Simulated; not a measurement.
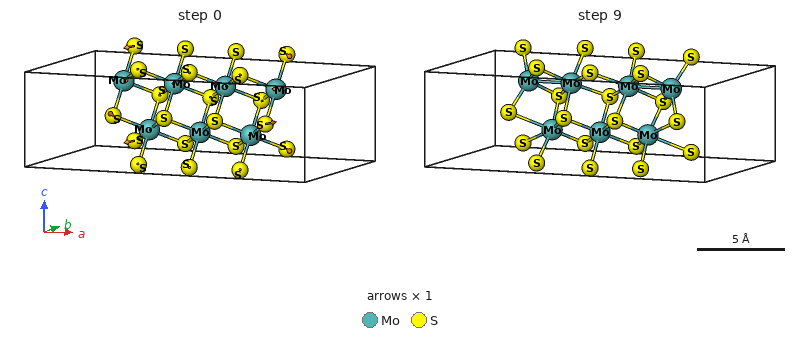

The structure of a wire of composition MoS2 before (left) and after (right) a relaxation, at one scale. The orange arrows give the displacements (the part carried along by the change of the cell is left out), at their true length.

The picture is a ball-and-stick view of the cell of the calculation, with the vacuum cut short (origin shifted), seen slightly off an axis.

Case: armchair ribbon, 7 formula units a period.

Computed with DFT PBE, scalar-relativistic, plane waves, PAW. (plane-wave cutoff 420 eV; k-point mesh 1 × 1 × 10; occupations gaussian; smearing width 0.05 eV; no spin polarisation; cell relaxed at fixed a, b, alpha, beta, gamma; force threshold 0.02 eV/Å; at most 45 steps)

**Describe what moved and what it gained.**

The largest moves, 0.74 Å, are those of S atoms. By element the largest moves are S 0.74 Å, Mo 0.31 Å. Along the periodic axis the drawn cell goes c 5.531 → 5.555 Å (+0.4 %). Some distances before and after: S–S 3.664 → 2.934 Å, Mo–Mo 3.193 → 2.670 Å, Mo–S 2.430 → 2.708 Å, Mo–S 2.430 → 2.202 Å. Among the angles between lasting bonds that change: S–Mo–S 180.0° → 136.8°, S–Mo–S 97.9° → 65.6°, S–Mo–S 180.0° → 158.2°. After 7 accepted moves (9 points after the start) the energy has fallen by 5.102 eV per cell of the calculation. Largest force component: 5.1 eV/Å at the start, 0.0077 eV/Å at the end. The line search rejected the trial step at point 7 of the run, counted from 0. The SCF was repeated once at an unchanged geometry on a basis and grid sized afresh for the cell, which shifted the energy by 0.2 meV per cell of the calculation at most. Cost: 6.4 min on 4 threads of Intel(R) Xeon(R) Platinum 8259CL CPU @ 2.50GHz (Skylake/Cascade Lake), with other jobs on the host, peak memory 3.8 GiB.
